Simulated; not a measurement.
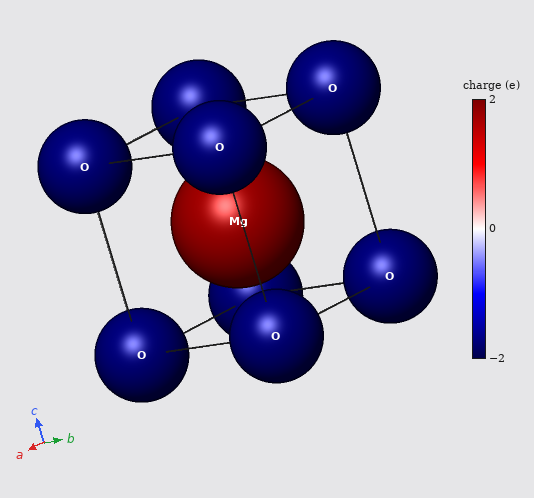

The crystal in a spheres-only representation, seen slightly off an axis. One simulation cell is framed, with atoms on its boundary repeated. The atoms of this MgO cell are coloured by their Bader charge.

Electronic-structure method: unnamed code, DFT PBE, scalar-relativistic, plane waves, PAW. Parameters: wavefunction cutoff 420 eV, a 10×10×10 mesh of k-points, Gaussian smearing of 0.02 eV, no spin polarisation.

> What do the colours say about charge transfer?

Most positive: Mg; most negative: O. Charges: about Mg +1.7 e; O -1.7 e.

The cell started as a structure type filled with these elements by a generator (whether the compound takes this form wasn't checked). Earlier steps of the study may have refined or changed the cell and positions. It was run through an electronic-structure code as a DFT input.

The PBE single point behind this (2 atoms in its input) took 8.7 s of wall time on one thread of Arm Neoverse V2, with a peak memory of 0.26 GiB. The host was shared, and the program was a development build.
